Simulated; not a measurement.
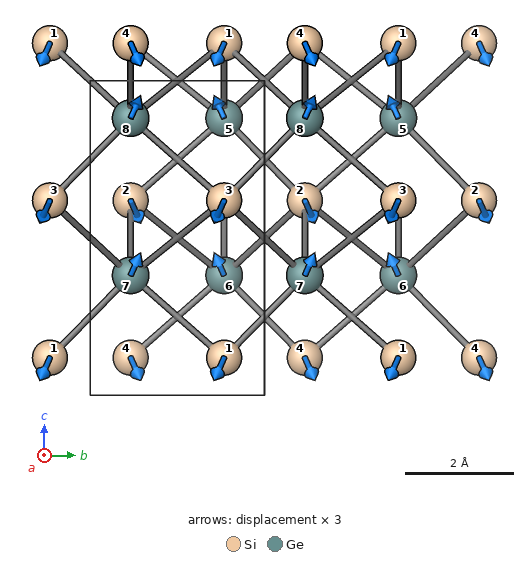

This is a relaxation of solid SiGe (a generated structure, set up in Pca2_1) (coarse preliminary run). The starting structure is drawn; blue arrows show the displacements (the part carried along by the change of the cell is left out), magnified 3 times.

The picture is a ball-and-stick view of the cell of the calculation, repeated 1 × 2 × 1 with one cell outlined, seen along the a axis.

Computed with DFT PBE, scalar-relativistic, plane waves, PAW. Set-up: plane-wave cutoff 420 eV; k-point mesh 4 × 6 × 4; occupations gaussian; smearing width 0.1 eV; no spin polarisation; cell and atoms relaxed; force threshold 0.04 eV/Å; at most 70 steps.

Atoms of which element are displaced furthest, and by how much?

Answer. Silicon: up to 0.24 Å, against 0.17 Å for germanium.

What happened in the run?

Answer. The energy falls by 568 meV per atom in 5 accepted moves (7 points after the start). Largest force component: 2.4 eV/Å at the start, 0.006 eV/Å at the end. Pressure: 36.98 GPa at the start and −0.01 GPa at the end. At 2 points the geometry stayed and the basis and grid were re-selected for the new cell (energy shift of 3.7 meV per atom at most each time). The largest moves relative to the cell, 0.24 Å, are those of Si1, Si2, Si3 and Si4. Si1 goes along [1 −1 −1]. Largest moves by element: Si 0.24 Å, Ge 0.17 Å. Cell: a 6.494 → 7.081 Å (+9.1 %), b 3.228 → 3.522 Å (+9.1 %), c 5.828 → 6.245 Å (+7.2 %). Volume +27.5 %. Among the contacts that change: Si1–Ge7 2.136 → 2.612 Å, Si1–Ge7 (another image) 2.309 → 2.613 Å, Si1–Ge5 2.233 → 2.455 Å, Si1–Ge8 2.679 → 2.546 Å. Bond angles that change, for instance: Si1–Ge8–Si1 76.5° → 87.5°, Ge7–Si3–Ge7 76.5° → 87.5°, Ge8–Si3–Ge8 93.1° → 84.8°. The space group (tolerance 0.01 Å) goes from Pca2_1 (No. 29) to Cmc2_1 (No. 36).

Time and hardware: the PBE cell relaxation behind this (8 atoms in its input) took 2.3 min of wall time on one thread of Arm Neoverse V2, with a peak memory of 0.46 GiB. Command: `dft run input.yaml --threads 1 --pin off --max-ram 2560MiB --backend cpu --events-out ev --progress --plain --runs-dir out`. The host was shared, so the time is rough. The program was a development build.
